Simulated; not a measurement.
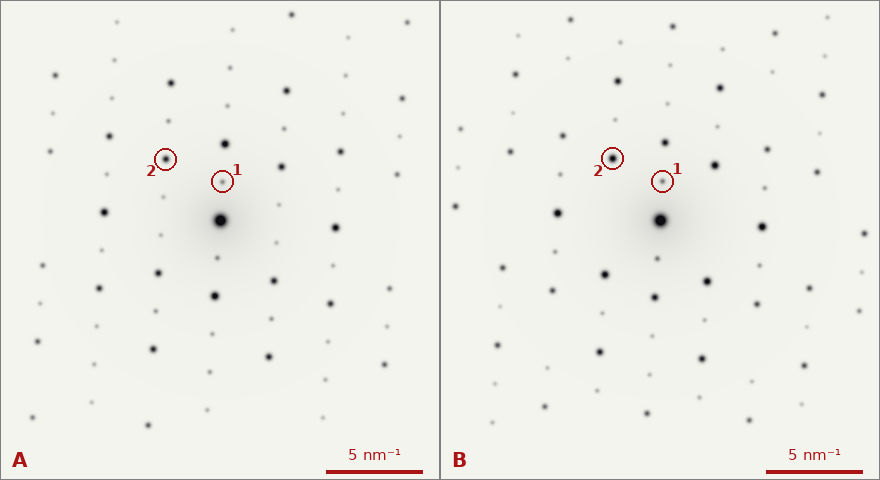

Kinematic electron diffraction patterns (200 kV, B = 0.5 Å², same scale) along [001] of the run's own cell, for the start and the end of one relaxation of ZrNi with the program, DFT PBE, scalar-relativistic, plane waves, PAW. k mesh 10×10×10. The start is a known structure type, and the relaxation ends in the nearest stationary point of its symmetry, not necessarily the ground state. Spot 1 is -1 1 0 and spot 2 is -2 1 0 in both.

Start structure:

```
Zr Ni
1.0
     1.86215   -4.92079    0.00000
     1.86215    4.92079    0.00000
     0.00000    0.00000    3.66977
Zr Ni
2 2
Direct
  0.85475 0.14525 0.25000
  0.14525 0.85475 0.75000
  0.56400 0.43600 0.25000
  0.43600 0.56400 0.75000
```

**Which pattern belongs to the start structure, and which to the relaxed one?**

B is the start: its cell gives d(1) = 4.921 Å, d(2) = 2.462 Å and an angle of 41.4°. A is the relaxed structure, with d(1) = 5.008 Å (+1.8 %), d(2) = 2.345 Å (-4.8 %) and 45.4°.

**Name reflections whose intensity changes strongly on relaxation.**

0 3 0 goes from 15 to 5.2 % of the strongest spot; 2 -1 0 goes from 83 to 40 % of the strongest spot; 2 -2 0 goes from 50 to 100 % of the strongest spot.

**Summarise the relaxation behind the change.**

The volume changed by -0.1 % to 16.80 Å³ an atom; with the mean shift removed, the atoms moved by up to 0.19 Å relative to the cell; the space group stayed Cmcm (No. 63); the free energy fell by 140 meV an atom. Relaxed cell: a = 5.272 Å, b = 5.272 Å, c = 4.074 Å, α = 90.00°, β = 90.00°, γ = 143.60°.

The PBE cell relaxation behind this (4 atoms in its input) took 11 min (wall time) on 2 threads of Intel Xeon Platinum 8175M (Skylake/Cascade Lake), with a peak memory of 0.93 GiB. Launch command: `dft run input.yaml --threads 2 --pin off --max-ram 2662MiB --backend cpu --events-out ev --progress --plain --runs-dir out`. The host was shared with other jobs. The program was a development build.
